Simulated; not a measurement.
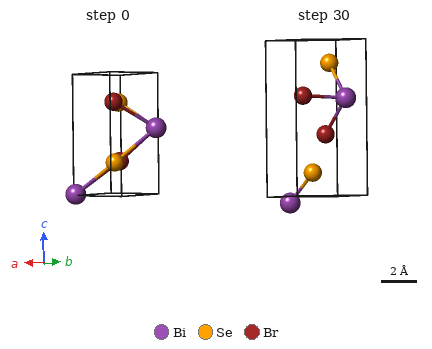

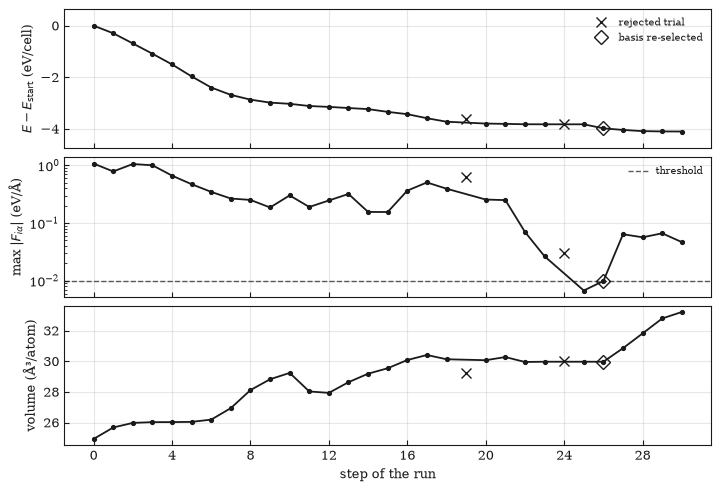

First and last geometry of a relaxation of crystalline BiSeBr (built on the NaBeAs-194 type type), with the history of the run. A ball-and-stick model of the cell of the calculation, reduced to other axes, seen from a free direction. Lengths and directions refer to the drawn axes.

Case: shaken.

Level of theory: DFT, PBEsol, plane waves, PAW. (plane-wave cutoff 420 eV; k-point mesh 6 × 6 × 4; occupations fermi dirac; smearing width 0.05 eV; no spin polarisation; cell and atoms relaxed; force threshold 0.01 eV/Å; at most 120 steps)

### Read the history and describe the run.

The run was cut off at its time limit before the relaxation converged, so the last structure is only a point on the way. The largest move relative to the cell is that of a Bi atom, 1.43 Å along [3 −1 1]. Largest moves by element: Bi 1.43 Å, Br 1.22 Å, Se 1.03 Å. Cell: a 4.943 → 5.860 Å (+18.5 %), b 4.948 → 3.974 Å (−19.7 %), c 7.049 → 9.093 Å (+29.0 %), α 88.2° → 90.0°, β 88.9° → 90.7°, γ 60.2° → 70.3°. Volume +33.3 %. Some distances before and after: Bi–Br 3.389 → 6.320 Å, Bi–Se 3.334 → 5.845 Å, Bi–Br 3.370 → 5.426 Å, Bi–Br 3.529 → 5.421 Å. Near contacts open: Br–Se (2.62 → 3.52 Å). Among the angles between lasting bonds that change: Bi–Se–Bi 133.3° → 105.6°, Se–Bi–Br 66.5° → 92.3°, Se–Bi–Se 84.2° → 92.2°. The space group stays P1 (No. 1). The energy falls by 4.103 eV per cell of the calculation in 27 accepted moves (30 points after the start). The largest force component goes from 1.1 to 0.047 eV/Å. Pressure: 2.33 GPa at the start and 0.03 GPa at the end. The line search rejected the trial steps at points 19, 24 of the run, counted from 0. At 1 point the geometry stayed and the basis and grid were re-selected for the new cell (energy shift of 0.157 eV per cell of the calculation at most each time). Cost: 25 min on 2 threads of Intel(R) Xeon(R) Processor @ 2.50GHz (Skylake/Cascade Lake), with other jobs on the host, peak memory 0.84 GiB.

| step | E − E(0), meV/atom | largest force component, eV/Å | pressure, GPa | volume, Å³/atom | note |
| --- | --- | --- | --- | --- | --- |
| 0 | 0.00 | 1.0808 | 2.33 | 24.927 |  |
| 1 | -48.79 | 0.7879 | -0.10 | 25.677 |  |
| 2 | -114.61 | 1.0596 | -0.82 | 25.976 |  |
| 3 | -181.12 | 1.0097 | -0.42 | 26.026 |  |
| 4 | -250.27 | 0.6673 | 0.17 | 26.029 |  |
| 5 | -327.81 | 0.4731 | 0.68 | 26.044 |  |
| 6 | -399.62 | 0.3481 | 1.67 | 26.192 |  |
| 7 | -447.12 | 0.2670 | 2.15 | 26.942 |  |
| 8 | -477.85 | 0.2525 | 0.68 | 28.119 |  |
| 9 | -497.21 | 0.1869 | 0.07 | 28.826 |  |
| 10 | -504.76 | 0.3026 | -0.79 | 29.240 |  |
| 11 | -519.08 | 0.1905 | 0.58 | 28.030 |  |
| 12 | -524.79 | 0.2471 | 1.05 | 27.937 |  |
| 13 | -532.03 | 0.3206 | 0.58 | 28.635 |  |
| 14 | -539.09 | 0.1563 | -0.06 | 29.189 |  |
| 15 | -556.90 | 0.1559 | 0.10 | 29.545 |  |
| 16 | -571.87 | 0.3666 | 0.12 | 30.082 |  |
| 17 | -597.92 | 0.5078 | -1.00 | 30.410 |  |
| 18 | -620.50 | 0.3956 | -0.26 | 30.132 |  |
| 19 | -604.17 | 0.6258 | 1.13 | 29.240 | rejected |
| 21 | -634.52 | 0.2507 | -0.53 | 30.276 |  |
| 22 | -636.95 | 0.0703 | 0.14 | 29.955 |  |
| 23 | -637.20 | 0.0265 | 0.04 | 29.971 |  |
| 24 | -637.11 | 0.0301 | -0.05 | 29.988 | rejected |
| 25 | -637.27 | 0.0068 | -0.01 | 29.971 |  |
| 26 | -663.40 | 0.0099 | 1.37 | 29.971 | same geometry, new basis |
| 27 | -673.61 | 0.0641 | 0.66 | 30.855 |  |
| 28 | -681.28 | 0.0567 | 0.31 | 31.820 |  |
| 29 | -683.37 | 0.0666 | 0.04 | 32.796 |  |
| 30 | -683.82 | 0.0468 | 0.03 | 33.218 |  |
